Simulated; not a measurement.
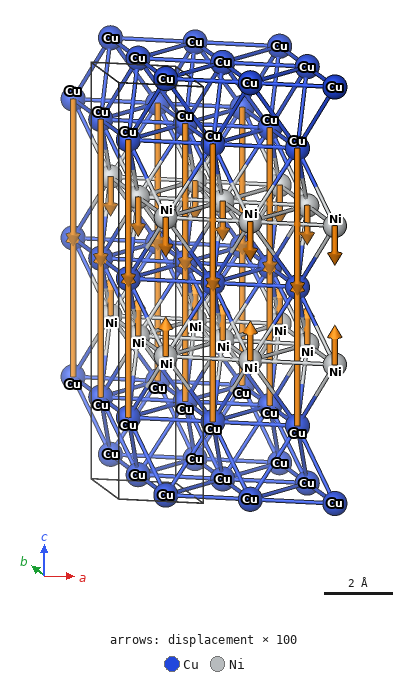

A relaxation of solid Cu₂Ni (a generated structure, set up in P-6m2) (coarse preliminary run). The starting structure is drawn; orange arrows show the displacements (the part carried along by the change of the cell is left out), magnified 100 times.

The picture is a ball-and-stick view of the cell of the calculation, repeated 3 × 3 × 1 with one cell outlined, seen slightly off an axis.

Level of theory: DFT PBE, scalar-relativistic, plane waves, PAW.

Input
```yaml
crystal:
  lattice:
    - [2.54437751, 0.0, 0.0]
    - [-1.27218876, 2.20349556, 0.0]
    - [0.0, 0.0, 12.69934299]
  atoms:
    - { symbol: Cu, position: [0.33333333, 0.66666667, 0.83333333] }
    - { symbol: Cu, position: [0.33333333, 0.66666667, 0.16666667] }
    - { symbol: Cu, position: [0.33333333, 0.66666667, 0.5] }
    - { symbol: Cu, position: [0.66666667, 0.33333333, 0.0] }
    - { symbol: Ni, position: [0.66666667, 0.33333333, 0.33333333], spin: 2.0 }
    - { symbol: Ni, position: [0.66666667, 0.33333333, 0.66666667], spin: 2.0 }
basis:
  ecutwfc: 420
kpoints:
  mp_grid: { grid: [6, 6, 2] }
hamiltonian:
  xc: pbe
scf:
  occupations: { method: gaussian, width: 0.1 }
  lower_state_search: "off"
output:
  forces: true
  stress: true
  eigenvalues: true
  populations: true
magnetization:
  spin_polarized: true
relax:
  adjacent_minimum: "off"
  f_tol: 0.04
  max_steps: 70
  cell: { stress_tol: 0.4 }
```

Run as
```bash
dft run input.yaml --threads 1 --pin off --max-ram 2560MiB --backend cpu --events-out ev --progress --plain --runs-dir out
```

**Which element moves most?**

Copper: up to 0.045 Å, against 0.012 Å for nickel.

**What did the optimiser do to the structure, and how much energy did it gain?**

The largest moves relative to the cell, 0.045 Å, are those of Cu1 and Cu2. Cu2 goes along +c. Largest moves by element: Cu 0.045 Å, Ni 0.012 Å. Cell: a = b 2.544 → 2.519 Å (−1.0 %), c 12.699 → 12.563 Å (−1.1 %). Volume −3.0 %. Near-neighbour distances that change, for instance: Cu1–Ni6 2.576 → 2.523 Å, Cu3–Ni5 2.576 → 2.539 Å, Ni5–Ni5 2.544 → 2.519 Å, Cu1–Cu1 2.544 → 2.519 Å. The space group stays P-6m2 (No. 187). After 2 accepted moves (3 points after the start) the energy has fallen by 7.0 meV per atom. The largest force component goes from 0.3 to 0.013 eV/Å. Pressure: −4.41 GPa at the start and 0.25 GPa at the end. At 1 point the geometry stayed and the basis and grid were re-selected for the new cell (energy shift of 0.3 meV per atom at most each time). The program noted that the starting moments weren't kept.

Limits of the set-up: the k-point mesh may be coarse for a cell with partly filled bands.

Time and hardware: the PBE cell relaxation behind this (6 atoms in its input) took 2.1 min of wall time on one thread of Arm Neoverse V1, with a peak memory of 0.4 GiB. The host was shared with other jobs. The program was a development build.
